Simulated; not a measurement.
System: AlP, space group F-43m (No. 216) (one of a set of cubic test structures, which need not be the stable phase).

Input of one of the runs behind the figure:
```
crystal:
  lattice:
    - [0.0, 2.736509509985, 2.736509509985]
    - [2.736509509985, 0.0, 2.736509509985]
    - [2.736509509985, 2.736509509985, 0.0]
  atoms:
    - { symbol: Al, position: [0.0, 0.0, 0.0] }
    - { symbol: P, position: [0.25, 0.25, 0.25] }
kpoints:
  mp_grid: { grid: [4, 4, 4] }
hamiltonian:
  xc: hse06
  pseudopotentials: { kind: paw }
scf:
  occupations: { method: fermi_dirac, width: 0.05 }
  convergence: { dr2_threshold: "1e-10 eV" }
  exx: { energy_threshold: "2e-8 eV", singularity: regularized }
output:
  forces: true
  stress: true
  eigenvalues: true
```

Command:
```bash
dft run input.yaml --threads 2
```

Method: equation of state of a cubic crystal from periodic Kohn-Sham density functional theory without spin, third-order Birch-Murnaghan fit to the free energies; pressure corrected for the finite basis (development build). Level: HSE06.

structure type zinc blende; atoms in cell 2; space group number 216; lattice centring face-centred primitive; k mesh 4×4×4; occupation method Fermi–Dirac; occupation width 0.05 eV; wave cutoff 420 eV; datasets soft-1 PAW; density tolerance 1e-10 eV; bands 8; density cutoff ratio 4; search for lower states default; exchange singularity regularized.

What does the calculation give for the energy above the lowest point and pressure against volume? The volume takes the values 19.24, 19.86, 20.49, 21.12, 21.75 Å³/atom.

A third-order Birch–Murnaghan fit gives V0 = 20.60 Å³/atom, B0 = 90.8 GPa and B′ = 4.0. The energy above the lowest point is 28.5 meV/atom at volume 19.24 Å³/atom and 16.4 meV/atom at 21.75 Å³/atom; the lowest computed point is at volume 20.49 Å³/atom (0.0 meV/atom). The pressure falls from 7.1 GPa at volume 19.24 Å³/atom to −4.4 GPa at 21.75 Å³/atom, and changes sign near 20.61 Å³/atom.

| volume (Å³/atom) | energy above the lowest point (meV/atom) | pressure (GPa) |
| --- | --- | --- |
| 19.24 | 28.5 | 7.1 |
| 19.86 | 7.7 | 3.6 |
| 20.49 | 0.0 | 0.5 |
| 21.12 | 3.4 | −2.2 |
| 21.75 | 16.4 | −4.4 |

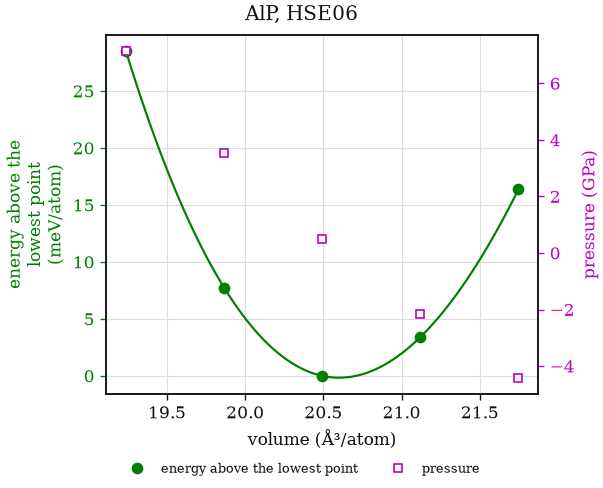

Note: modest k-mesh, values are not fully converged in k.
